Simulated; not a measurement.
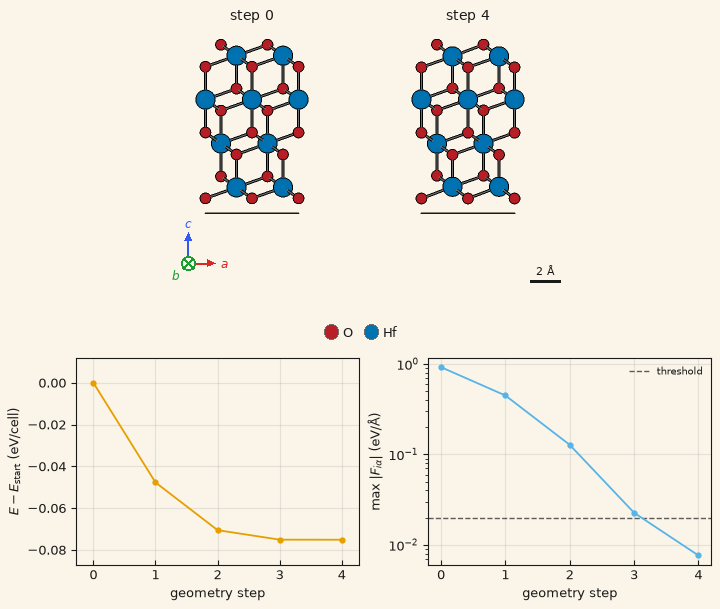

First and last geometry of a relaxation of a slab of composition HfO2 (cut from the Fm-3m phase), with the history of the run. A ball-and-stick model of the 2 × 1 repeat of the cell, outlined in the plane, without the vacuum, seen along the b axis.

The slab is the (1 1 1) face of HfO2.

All numbers below come from an electronic-structure code, DFT PBE, scalar-relativistic, plane waves, PAW.

Input
```yaml
crystal:
  lattice:
    - [3.6045556798, 0.0, 0.0]
    - [-1.8022778399, 3.1216367881, 0.0]
    - [0.0, 0.0, 25.3008758592]
  atoms:
    - { symbol: O, position: [0.0, 0.0, 0.2964324256] }
    - { symbol: Hf, position: [0.6666666667, 0.3333333333, 0.3255135076] }
    - { symbol: O, position: [0.3333333333, 0.6666666667, 0.3545945897] }
    - { symbol: O, position: [0.6666666667, 0.3333333333, 0.4127567538] }
    - { symbol: Hf, position: [0.3333333333, 0.6666666667, 0.4418378359] }
    - { symbol: O, position: [0.0, 0.0, 0.4709189179] }
    - { symbol: O, position: [0.3333333333, 0.6666666667, 0.5290810821] }
    - { symbol: Hf, position: [0.0, 0.0, 0.5581621641] }
    - { symbol: O, position: [0.6666666667, 0.3333333333, 0.5872432462] }
    - { symbol: O, position: [0.0, 0.0, 0.6454054103] }
    - { symbol: Hf, position: [0.6666666667, 0.3333333333, 0.6744864924] }
    - { symbol: O, position: [0.3333333333, 0.6666666667, 0.7035675744] }
basis:
  ecutwfc: 420
kpoints:
  mp_grid: { grid: [9, 9, 1] }
hamiltonian:
  xc: pbe
scf:
  occupations: { method: gaussian, width: 0.05 }
output:
  forces: true
  eigenvalues: true
  write_density: true
  write_potential: true
  elf: true
  volumetric_format: npy
relax:
  adjacent_minimum: "off"
  f_tol: 0.02
  max_steps: 60
efield:
  axis: 3
  dipole_correction: true
  ramp_width: 0.04
```

Command:
```bash
dft run input.yaml --threads 2 --pin off --max-ram 5120MiB --backend cpu --events-out ev --progress --plain --runs-dir out
```

**Read the history and describe the run.**

It converged. After 4 geometry steps the energy has fallen by 75.1 meV per cell of the calculation. Largest force component: 0.92 eV/Å at the start, 0.0077 eV/Å at the end. The largest moves relative to the structure's centre, 0.044 Å, are those of Hf2, O3, O10 and Hf11. O10 goes along the normal (−c). By element the largest moves are O 0.044 Å, Hf 0.044 Å. The lattice vectors keep their values. Some distances before and after: Hf2–O4 2.207 → 2.145 Å, Hf8–O10 2.207 → 2.152 Å, Hf11–O12 2.207 → 2.226 Å.

A run of the PBE relaxation behind this (12 atoms in its input) needed 2.3 min on 2 threads of Arm Neoverse V1, with a peak memory of 0.73 GiB. The host was shared with other jobs. The program was a development build.
